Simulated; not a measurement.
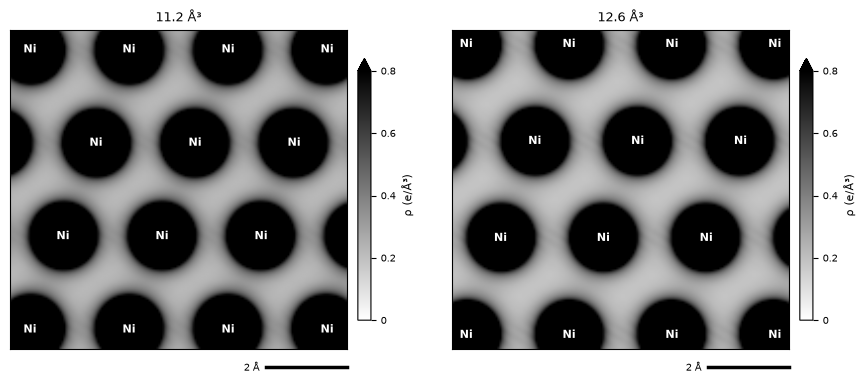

Ni. The valence pseudo-density of cells scaled evenly to different volumes (given per atom above each panel), on the (011̄) plane of each (indices in the axes of the cell below), at one length scale and on one colour scale.

A generated structure, not necessarily the stable one; computed without spin polarisation.

Theory: DFT, RPBE, plane waves (420 eV) with PAW, scalar-relativistic.

The density is the valence pseudo-density of a PAW calculation; it isn't the true density close to the nuclei.

The largest cell:

```
CELL_PARAMETERS angstrom
-1.46573 1.46573 1.46573
1.46573 -1.46573 1.46573
1.46573 1.46573 -1.46573
ATOMIC_POSITIONS crystal
Ni 0.00000 0.00000 0.00000
```

| volume (Å³/atom) | Ni–Ni contact in the plane (Å) | ρ at its midpoint (e/Å³) | 
| --- | --- | --- |
| 11.25 | 2.445 | 0.333 | 
| 12.15 | 2.508 | ? | 
| 12.60 | 2.539 | 0.275 | 

> What values belong in the row with question marks?

Over the known rows ln ρ falls by 2.04 per Å of Ni–Ni distance (the line through the two), which gives 0.293 e/Å³ at 2.508 Å; the calculation gives 0.292 e/Å³.

Cost: 3 timed runs behind this took 0.86 to 1.6 s of wall time each, on 2 threads (processor not recorded). The program was a development build.
